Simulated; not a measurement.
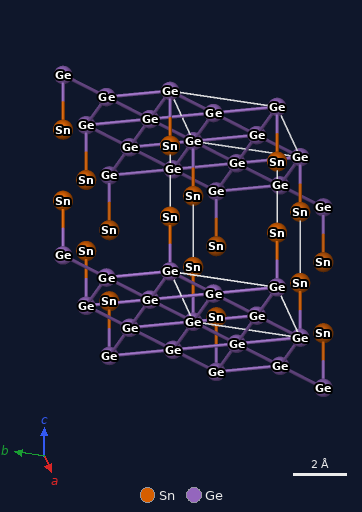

Solid Sn₂Ge₃ (a generated structure, set up in P6/mmm) (coarse preliminary run), before the relaxation. A ball-and-stick model of the cell of the calculation, repeated 2 × 2 × 1 with one cell outlined, seen from a free direction.

Method: DFT PBE, scalar-relativistic, plane waves, PAW.

Input file:
```yaml
crystal:
  lattice:
    - [4.26851847, 0.0, 0.0]
    - [-2.13425924, 3.69664544, 0.0]
    - [0.0, 0.0, 7.68639782]
  atoms:
    - { symbol: Sn, position: [0.0, 0.0, 0.69686612] }
    - { symbol: Sn, position: [0.0, 0.0, 0.30313388] }
    - { symbol: Ge, position: [0.33333333, 0.66666667, 0.0] }
    - { symbol: Ge, position: [0.66666667, 0.33333333, 0.0] }
    - { symbol: Ge, position: [0.0, 0.0, 0.0] }
basis:
  ecutwfc: 420
kpoints:
  mp_grid: { grid: [6, 6, 2] }
hamiltonian:
  xc: pbe
scf:
  occupations: { method: gaussian, width: 0.1 }
  lower_state_search: "off"
output:
  forces: true
  stress: true
  eigenvalues: true
relax:
  adjacent_minimum: "off"
  f_tol: 0.04
  max_steps: 70
  cell: { stress_tol: 0.4 }
```

Run as
```bash
dft run input.yaml --threads 1 --pin off --max-ram 2560MiB --backend cpu --events-out ev --progress --plain --runs-dir out
```

What does the optimiser find from here?

The largest moves relative to the cell, 0.20 Å, are those of Sn1 and Sn2. Sn2 goes along −c. Ge stays in place. The drawn cell changes as follows: a = b 4.269 → 4.892 Å (+14.6 %), c 7.686 → 9.211 Å (+19.8 %); the volume changes by +57.4 %. Among the contacts that change: Ge3–Ge4 2.464 → 2.824 Å, Sn1–Ge5 2.330 → 2.592 Å. The space group stays P6/mmm (No. 191). After 7 accepted moves (9 points after the start) the energy has fallen by 3.479 eV per cell of the calculation. The largest force component goes from 3.6 to 0.039 eV/Å. The pressure goes from 25.77 to 0.06 GPa. The SCF was repeated twice at an unchanged geometry on a basis and grid sized afresh for the cell, which shifted the energy by 0.118 eV per cell of the calculation at most.

Step by step:

| step | E − E(0), meV/atom | largest force component, eV/Å | pressure, GPa | volume, Å³/atom | note |
| --- | --- | --- | --- | --- | --- |
| 0 | 0.00 | 3.6008 | 25.77 | 24.257 |  |
| 1 | -438.97 | 0.3643 | 11.32 | 27.541 |  |
| 2 | -590.19 | 0.0510 | 5.16 | 30.577 |  |
| 3 | -649.34 | 0.2910 | 0.99 | 33.770 |  |
| 4 | -662.00 | 0.0597 | 0.49 | 34.801 |  |
| 5 | -663.25 | 0.0109 | -0.16 | 35.595 |  |
| 6 | -686.81 | 0.0158 | 1.09 | 35.595 | same geometry, new basis |
| 7 | -692.43 | 0.0202 | 0.52 | 36.680 |  |
| 8 | -695.47 | 0.0383 | 0.07 | 38.185 |  |
| 9 | -695.82 | 0.0391 | 0.06 | 38.185 | same geometry, new basis |

Final geometry:

```xyz
5
Lattice="4.8922 0.0000 0.0000 -2.4461 4.2367 0.0000 0.0000 0.0000 9.2115" Properties=species:S:1:pos:R:3 pbc="T T T"
Sn    0.0000    0.0000    6.6200
Sn    0.0000    0.0000    2.5915
Ge    0.0000    2.8245    0.0000
Ge    2.4461    1.4122    0.0000
Ge    0.0000    0.0000    0.0000
```

After the run, drawn alike:

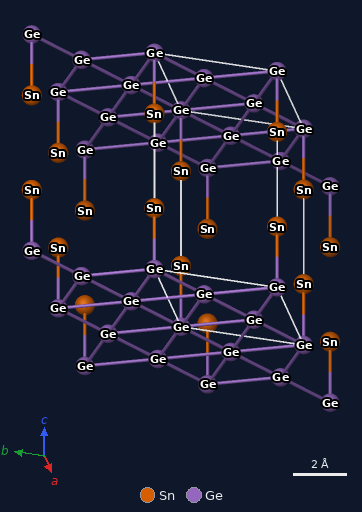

Limits of the set-up: the k-point mesh may be coarse for a cell with partly filled bands.

The PBE cell relaxation behind this (5 atoms in its input) needed 69 s on one thread of Arm Neoverse V1, with a peak memory of 0.42 GiB. The host was shared, so the time is rough. The program was a development build.
